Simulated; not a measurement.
Run report: Al3N4, geometry relaxation (part 3 of 3)

The same run, continued: Al3N4 (R-3m, 7 atoms in the cell); DFT PBE, scalar-relativistic, plane waves, PAW, no spin polarisation; cutoff 420 eV, 6×6×6 k-mesh, Gaussian smearing of 0.1 eV. The structure was made by swapping elements on the sites of another compound; it need not be a known phase. It belongs to a series of runs on one base structure; here: anti-Sn4As3 type (R-3m, No. 166).

Geometry of the input (Å; fractional positions):
```
1.5588  0.9000  9.1621
-1.5588  0.9000  9.1621
0.0000  -1.7999  9.1621
Al 0.0000  0.0000  0.0000
Al 0.5714  0.5714  0.5714
Al 0.4286  0.4286  0.4286
N  0.8571  0.8571  0.8571
N  0.1429  0.1429  0.1429
N  0.7143  0.7143  0.7143
N  0.2857  0.2857  0.2857
```

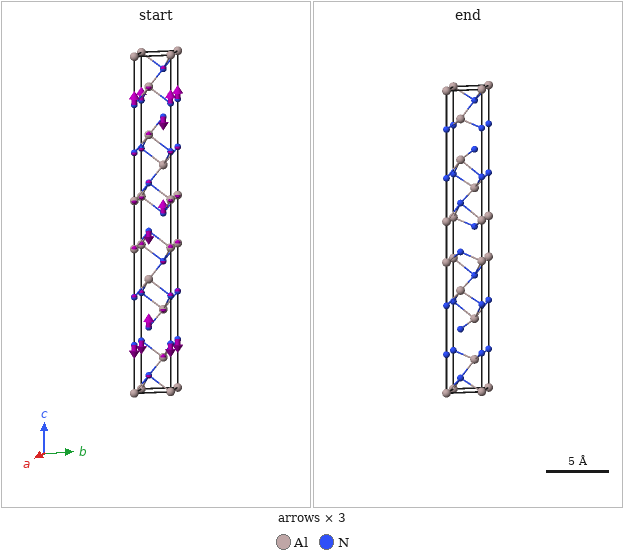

*Before (left) and after (right) the relaxation, at one scale (ball-and-stick view of the cell 3 times as large as that of the calculation, set on its symmetry axes, seen slightly off an axis). The pink arrows give the displacements (without the part carried along by the change of the cell), magnified 3 times.*

The largest moves relative to the cell, 0.38 Å, are those of N4 and N5. By element the largest moves are N 0.38 Å, Al 0.10 Å. The volume changes by −15.5 %, with a = b 3.118 → 3.024 Å (−3.0 %), c 27.486 → 24.682 Å (−10.2 %). Among the contacts that change: Al2–N4 2.226 → 1.882 Å, Al1–N6 2.226 → 2.056 Å, Al2–N7 2.226 → 2.214 Å. Among the angles that change: Al2–N4–Al2 88.9° → 106.9°, N4–Al2–N4 88.9° → 106.9°, N4–Al2–N7 180.0° → 164.0°. The space group stays R-3m (No. 166). After 9 geometry steps the energy has fallen by 390 meV per atom. Largest force component: 2.1 eV/Å at the start, 0.004 eV/Å at the end. Pressure: −31.45 GPa at the start and −0.01 GPa at the end. The line search rejected the trial step at point 9 (counted from 0) and went back. The energy change given includes the shifts at the re-selections in mid-walk, which come without any move. A last SCF at the same geometry on a re-selected plane-wave basis shifts the energy by +0.1 meV per atom. (Atoms are counted from 1 in the order of the input.)

```
basis re-selected at this cell: Δ(F+E_penalty+E_count) = +5.059e-4 eV, ΔP = -0.013 GPa vs the last step (what re-selecting the basis moved, of the pressure what is left beyond the Pulay correction that the steps carried, after the strain that the cell walked since its last selection, with what the two solves' SCF thresholds leave and, on support functions, any second-order correction that the steps lacked; it is no measure of the basis error at this ecutwfc). This SCF's stress stands 4.59e-2 GPa from its target on what of the cell is left free (relax.cell.stress_tol is 4.00e-1 GPa) and its largest allowed force component is 3.99e-3 eV/Å (relax.f_tol is 4.00e-2 eV/Å): within both
SCF converged after 7 iterations
Free energy (F): -3149.849739 eV
Harris-Foulkes:  -3149.849739 eV  (|F-HF|=0.00e0)
Internal energy: -3149.826619 eV  (E = F + TS)
E sigma→0 (E₀):  -3149.838179 eV
Entropy (-TS):   -0.023120 eV (-3.303 meV/atom)
Fermi energy:    8.531436 eV
--- Per-component energies (eV) ---
  E_band       = 74.781192
  E_kinetic    = 599.344174
  E_local      = -727.276339  (includes V_loc(G=0)·N_el)
  E_nonlocal   = 212.185512
  E_hartree    = 236.463359
  E_xc         = -362.627348
  E_vxc        = -396.550002  (∫ρ·V_xc dr)
  E_paw        = -1909.876126  (= ΣΔE_a)
  E_vpaw       = -85.849235  (= ΣTr[D̂ρ^β])
  E_aug_tail   = 0.000366  (compensation charges beyond the density's cutoff)
  E_ewald      = -1198.040216
  E_smearing   = -0.023120  (= −TS)
  E_closure    = -0.000000  (closes the sum)
  Σ components = -3149.849739   (vs F -3149.849739, Δ=0.00e0)
--- Forces (eV/Å), atoms counted from 1 ---
  atom   1  Al    -0.00000000    -0.00000000     0.00000000
  atom   2  Al    -0.00000000    -0.00000000    -0.00185544
  atom   3  Al     0.00000000     0.00000000     0.00185544
  atom   4  N      0.00000000    -0.00000000    -0.00037162
  atom   5  N     -0.00000000     0.00000000     0.00037162
  atom   6  N     -0.00000000     0.00000000     0.00399169
  atom   7  N      0.00000000    -0.00000000    -0.00399169
  max |Σ_I F_I| component: 9.25e-18 eV/Å
--- Stress (GPa, compression-positive) ---
       -0.039351       0.000000      -0.000000
        0.000000      -0.039351       0.000000
       -0.000000       0.000000       0.045874
  P = ⅓ Tr σ = -0.0109 GPa (-0.109 kbar)
--- Band table (eV; the first three rows and the last of 32) ---
  k-point 0: bands = ["-8.1214", "-6.7768", "-6.1609", "-3.9812", "2.5057", "6.2655", "6.6046", "7.1702", "7.1702", "7.6799", "7.6799", "7.8983", "7.8983", "8.4709", "8.4709", "10.1563", "13.9405", "14.1190", "16.4036", "17.1833", "18.9136", "18.9136"]
  k-point 1: bands = ["-7.6969", "-6.4468", "-5.8010", "-3.8864", "2.9239", "5.0521", "5.2929", "5.8592", "6.7011", "7.0549", "7.1207", "7.9211", "7.9267", "8.0273", "8.4032", "9.7186", "15.1128", "15.3024", "16.8339", "17.5820", "17.8217", "19.1509"]
  k-point 2: bands = ["-6.5419", "-5.6193", "-4.9511", "-3.8906", "2.4752", "3.2457", "3.7505", "4.4445", "5.2369", "6.0332", "6.3617", "7.5185", "7.7703", "8.0464", "8.4488", "8.8681", "13.8804", "15.6062", "16.3382", "17.8855", "18.4342", "18.9965"]
  k-point 31: bands = ["-7.9333", "-7.4147", "-4.9480", "-4.8558", "3.3943", "4.3543", "7.2831", "7.2831", "7.4039", "7.4039", "8.1945", "8.1945", "8.3383", "8.3383", "8.5065", "9.2212", "14.1325", "14.3170", "16.3165", "16.7984", "18.8427", "18.8427"]
--- Relaxed structure (10 steps of the walk, 9 accepted, 2 SCFs on fresh bases) ---
  F+E_penalty+E_count = -3149.84973917 eV   max|allowed force component| = 3.992e-3 eV/Å   (the final SCF, on the basis selected at the relaxed cell)
  cell:  # Å, volume = 65.1395 Å³
    - [1.5118084812157593, 0.8728430336080449, 8.22735270746056]
    - [-1.5118084812157593, 0.8728430336080449, 8.22735270746056]
    - [-5.2708809077806015e-34, -1.7456860671711893, 8.227352707465323]
  atoms:
    - { symbol: Al, position: [6.649324708147305e-19, 6.649324708147304e-19, 6.649324708354876e-19] }
    - { symbol: Al, position: [0.5674794694447354, 0.5674794694447354, 0.5674794694447354] }
    - { symbol: Al, position: [0.43252053055526485, 0.43252053055526485, 0.43252053055526485] }
    - { symbol: N, position: [0.8723498840381512, 0.8723498840381512, 0.8723498840381512] }
    - { symbol: N, position: [0.12765011596184872, 0.12765011596184872, 0.1276501159618487] }
    - { symbol: N, position: [0.7106963705327064, 0.7106963705327064, 0.7106963705327063] }
    - { symbol: N, position: [0.28930362946729393, 0.28930362946729393, 0.289303629467294] }
```

## Trajectory as extended XYZ (Å, eV, eV/Å), 12 frames, from step=1 to step=12
```
7
Lattice="1.5588 0.9000 9.1621 -1.5588 0.9000 9.1621 0.0000 -1.7999 9.1621" Properties=species:S:1:pos:R:3:forces:R:3 step=1 energy=-3147.12228 pressure_GPa=-31.45
Al    0.0000    0.0000    0.0000    0.0000   0.0000   0.0000
Al    0.0000    0.0000   15.7057    0.0000   0.0000  -0.2114
Al    0.0000    0.0000   11.7806    0.0000   0.0000   0.2114
N     0.0000    0.0000   23.5585    0.0000   0.0000   2.0822
N     0.0000    0.0000    3.9278    0.0000   0.0000  -2.0822
N     0.0000    0.0000   19.6335    0.0000   0.0000  -0.2278
N     0.0000    0.0000    7.8528    0.0000   0.0000   0.2278
7
Lattice="1.5167 0.8757 8.7159 -1.5167 0.8757 8.7159 0.0000 -1.7514 8.7159" Properties=species:S:1:pos:R:3:forces:R:3 step=2 energy=-3148.71329 pressure_GPa=-21.51
Al    0.0000    0.0000    0.0000    0.0000   0.0000   0.0000
Al    0.0000    0.0000   14.9583    0.0000   0.0000  -0.6628
Al    0.0000    0.0000   11.1894    0.0000   0.0000   0.6628
N     0.0000    0.0000   22.4706    0.0000   0.0000   1.7806
N     0.0000    0.0000    3.6771    0.0000   0.0000  -1.7806
N     0.0000    0.0000   18.6632    0.0000   0.0000  -0.2216
N     0.0000    0.0000    7.4845    0.0000   0.0000   0.2216
7
Lattice="1.4408 0.8318 8.3509 -1.4408 0.8318 8.3509 0.0000 -1.6636 8.3509" Properties=species:S:1:pos:R:3:forces:R:3 step=3 energy=-3149.58956 pressure_GPa=6.24
Al    0.0000    0.0000    0.0000    0.0000   0.0000   0.0000
Al    0.0000    0.0000   14.3010    0.0000   0.0000  -0.1528
Al    0.0000    0.0000   10.7518    0.0000   0.0000   0.1528
N     0.0000    0.0000   21.6326    0.0000   0.0000   0.3567
N     0.0000    0.0000    3.4201    0.0000   0.0000  -0.3567
N     0.0000    0.0000   17.8771    0.0000   0.0000  -0.2028
N     0.0000    0.0000    7.1757    0.0000   0.0000   0.2028
7
Lattice="1.4601 0.8430 8.3436 -1.4601 0.8430 8.3436 0.0000 -1.6860 8.3436" Properties=species:S:1:pos:R:3:forces:R:3 step=4 energy=-3149.67537 pressure_GPa=1.18
Al    0.0000    0.0000    0.0000    0.0000   0.0000   0.0000
Al    0.0000    0.0000   14.2779    0.0000   0.0000  -0.2306
Al    0.0000    0.0000   10.7529    0.0000   0.0000   0.2306
N     0.0000    0.0000   21.6331    0.0000   0.0000   0.5306
N     0.0000    0.0000    3.3977    0.0000   0.0000  -0.5306
N     0.0000    0.0000   17.8516    0.0000   0.0000  -0.0639
N     0.0000    0.0000    7.1792    0.0000   0.0000   0.0639
7
Lattice="1.4930 0.8620 8.1939 -1.4930 0.8620 8.1939 0.0000 -1.7240 8.1939" Properties=species:S:1:pos:R:3:forces:R:3 step=5 energy=-3149.79791 pressure_GPa=-0.61
Al    0.0000    0.0000    0.0000    0.0000   0.0000   0.0000
Al    0.0000    0.0000   13.9953    0.0000   0.0000  -0.5671
Al    0.0000    0.0000   10.5864    0.0000   0.0000   0.5671
N     0.0000    0.0000   21.3340    0.0000   0.0000   0.3402
N     0.0000    0.0000    3.2478    0.0000   0.0000  -0.3402
N     0.0000    0.0000   17.5152    0.0000   0.0000  -0.1480
N     0.0000    0.0000    7.0666    0.0000   0.0000   0.1480
7
Lattice="1.5298 0.8832 8.0259 -1.5298 0.8832 8.0259 0.0000 -1.7665 8.0259" Properties=species:S:1:pos:R:3:forces:R:3 step=6 energy=-3149.79513 pressure_GPa=-1.15
Al    0.0000    0.0000    0.0000    0.0000   0.0000   0.0000
Al    0.0000    0.0000   13.6143    0.0000   0.0000   0.3582
Al    0.0000    0.0000   10.4635    0.0000   0.0000  -0.3582
N     0.0000    0.0000   20.9802    0.0000   0.0000  -0.0777
N     0.0000    0.0000    3.0976    0.0000   0.0000   0.0777
N     0.0000    0.0000   17.1411    0.0000   0.0000  -0.2816
N     0.0000    0.0000    6.9368    0.0000   0.0000   0.2816
7
Lattice="1.5094 0.8714 8.2194 -1.5094 0.8714 8.2194 0.0000 -1.7429 8.2194" Properties=species:S:1:pos:R:3:forces:R:3 step=7 energy=-3149.86283 pressure_GPa=-0.06
Al    0.0000    0.0000    0.0000    0.0000   0.0000   0.0000
Al    0.0000    0.0000   14.0039    0.0000   0.0000  -0.1696
Al    0.0000    0.0000   10.6543    0.0000   0.0000   0.1696
N     0.0000    0.0000   21.4913    0.0000   0.0000   0.1057
N     0.0000    0.0000    3.1669    0.0000   0.0000  -0.1057
N     0.0000    0.0000   17.5311    0.0000   0.0000   0.0101
N     0.0000    0.0000    7.1271    0.0000   0.0000  -0.0101
7
Lattice="1.5130 0.8735 8.2376 -1.5130 0.8735 8.2376 0.0000 -1.7471 8.2376" Properties=species:S:1:pos:R:3:forces:R:3 step=8 energy=-3149.86558 pressure_GPa=-0.06
Al    0.0000    0.0000    0.0000    0.0000   0.0000   0.0000
Al    0.0000    0.0000   14.0257    0.0000   0.0000  -0.0319
Al    0.0000    0.0000   10.6870    0.0000   0.0000   0.0319
N     0.0000    0.0000   21.5600    0.0000   0.0000   0.0150
N     0.0000    0.0000    3.1527    0.0000   0.0000  -0.0150
N     0.0000    0.0000   17.5643    0.0000   0.0000  -0.0340
N     0.0000    0.0000    7.1484    0.0000   0.0000   0.0340
7
Lattice="1.5130 0.8735 8.2376 -1.5130 0.8735 8.2376 0.0000 -1.7471 8.2376" Properties=species:S:1:pos:R:3:forces:R:3 step=9 energy=-3149.84925 pressure_GPa=-0.52
Al    0.0000    0.0000    0.0000    0.0000   0.0000   0.0000
Al    0.0000    0.0000   14.0257    0.0000   0.0000  -0.0313
Al    0.0000    0.0000   10.6870    0.0000   0.0000   0.0313
N     0.0000    0.0000   21.5600    0.0000   0.0000   0.0136
N     0.0000    0.0000    3.1527    0.0000   0.0000  -0.0136
N     0.0000    0.0000   17.5643    0.0000   0.0000  -0.0329
N     0.0000    0.0000    7.1484    0.0000   0.0000   0.0329
7
Lattice="1.5098 0.8717 8.2079 -1.5098 0.8717 8.2079 0.0000 -1.7434 8.2079" Properties=species:S:1:pos:R:3:forces:R:3 step=10 energy=-3149.85076 pressure_GPa=0.53 accepted=F
Al    0.0000    0.0000    0.0000    0.0000   0.0000   0.0000
Al    0.0000    0.0000   13.9688    0.0000   0.0000   0.0510
Al    0.0000    0.0000   10.6548    0.0000   0.0000  -0.0510
N     0.0000    0.0000   21.4708    0.0000   0.0000  -0.0147
N     0.0000    0.0000    3.1528    0.0000   0.0000   0.0147
N     0.0000    0.0000   17.5051    0.0000   0.0000  -0.0089
N     0.0000    0.0000    7.1185    0.0000   0.0000   0.0089
7
Lattice="1.5118 0.8728 8.2274 -1.5118 0.8728 8.2274 0.0000 -1.7457 8.2274" Properties=species:S:1:pos:R:3:forces:R:3 step=11 energy=-3149.85025 pressure_GPa=0.00
Al    0.0000    0.0000    0.0000    0.0000   0.0000   0.0000
Al    0.0000    0.0000   14.0066    0.0000   0.0000  -0.0019
Al    0.0000    0.0000   10.6755    0.0000   0.0000   0.0019
N     0.0000    0.0000   21.5314    0.0000   0.0000  -0.0003
N     0.0000    0.0000    3.1507    0.0000   0.0000   0.0003
N     0.0000    0.0000   17.5414    0.0000   0.0000   0.0039
N     0.0000    0.0000    7.1406    0.0000   0.0000  -0.0039
7
Lattice="1.5118 0.8728 8.2274 -1.5118 0.8728 8.2274 0.0000 -1.7457 8.2274" Properties=species:S:1:pos:R:3:forces:R:3 step=12 energy=-3149.84974 pressure_GPa=-0.01
Al    0.0000    0.0000    0.0000    0.0000   0.0000   0.0000
Al    0.0000    0.0000   14.0066    0.0000   0.0000  -0.0019
Al    0.0000    0.0000   10.6755    0.0000   0.0000   0.0019
N     0.0000    0.0000   21.5314    0.0000   0.0000  -0.0004
N     0.0000    0.0000    3.1507    0.0000   0.0000   0.0004
N     0.0000    0.0000   17.5414    0.0000   0.0000   0.0040
N     0.0000    0.0000    7.1406    0.0000   0.0000  -0.0040
```

## Summary

| quantity | value |
| --- | --- |
| outcome | converged |
| space group (tolerance 0.01 Å) | R-3m (166) |
| electrons treated | 29 |
| free energy | −3149.8497 eV |
| Fermi energy | 8.531 eV |
| gap on the k-point mesh | none (metallic) |
| pressure | −0.01 GPa |
| final volume | 65.14 Å³ |
| largest force (length of the vector) at the end | 0.004 eV/Å |
| final cell | a = 8.411 Å, b = 8.411 Å, c = 8.411 Å, α = 20.71°, β = 20.71°, γ = 20.71° |
| wall time | 39 s |
| peak memory | 0.35 GiB |

## Notes

The cell holds an odd number of electrons but the run has no spin polarisation.

Hardware: one thread of Arm Neoverse V2. The host was shared with other jobs. The program was a development build.
